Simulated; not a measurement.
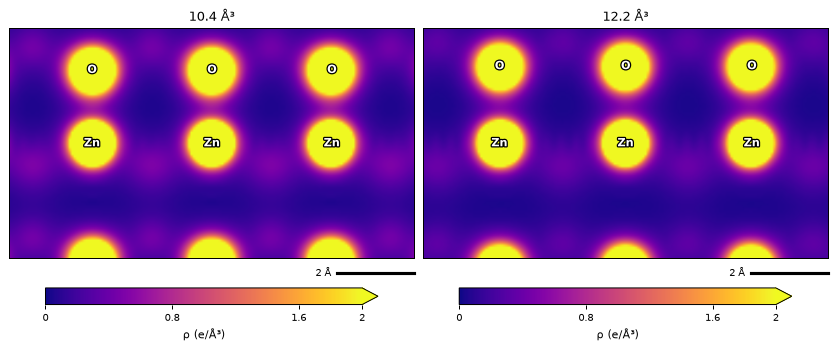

ZnO. The valence charge density (pseudo) of cells scaled evenly to different volumes (given per atom above each panel), on the (010) plane of each (indices in the axes of the cell below), at one length scale and on one colour scale.

Started from the wurtzite prototype, which need not be the ambient phase.

The calculation used DFT, r2SCAN, plane waves, PAW.

Core electrons are frozen (PAW), and the valence fields are smoothed inside the atomic spheres.

The largest cell:

```xyz
4
Lattice="3.2677 0.0000 0.0000 -1.6338 2.8299 0.0000 0.0000 0.0000 5.2631" Properties=species:S:1:pos:R:3 pbc="T T T"
Zn    0.0000    1.8866    5.2507
Zn    1.6339    0.9433    2.6192
O     0.0000    1.8866    1.9860
O     1.6339    0.9433    4.6175
```

| volume (Å³/atom) | Zn–O contact in the plane (Å) | ρ at its midpoint (e/Å³) | pressure (GPa) | gap on the mesh (eV) | 
| --- | --- | --- | --- | --- |
| 10.45 | 1.899 | 0.714 | 24.0 | 1.41 | 
| 11.11 | 1.939 | ? | ? | ? | 
| 12.17 | 1.998 | 0.570 | −4.2 | 1.19 | 

Question: What values belong in the row with question marks?

Answer: Over the known rows ln ρ falls by 2.28 per Å of Zn–O distance (the line through the two), which gives 0.652 e/Å³ at 1.939 Å; the calculation gives 0.655 e/Å³. For the pressure, a straight line in volume between the neighbouring rows gives 13.2 GPa; the calculation gives 10.4, lower because pressure rises ever faster on compression. For the gap on the mesh, a straight line in volume between the neighbouring rows gives 1.33 eV; the calculation gives 1.33.

Run times: 3 timed runs behind this (r2SCAN single point; inputs of 4 atoms) needed 6 to 7.6 s of wall time each, on 2 threads of AMD EPYC 7R13 (Zen 3). Launch command: `dft run input.yaml --threads 2 --pin off --max-ram 20275MiB --backend cpu --events-out ev --progress --plain --runs-dir out`. The hosts were shared, so the times are rough. The program was a development build.
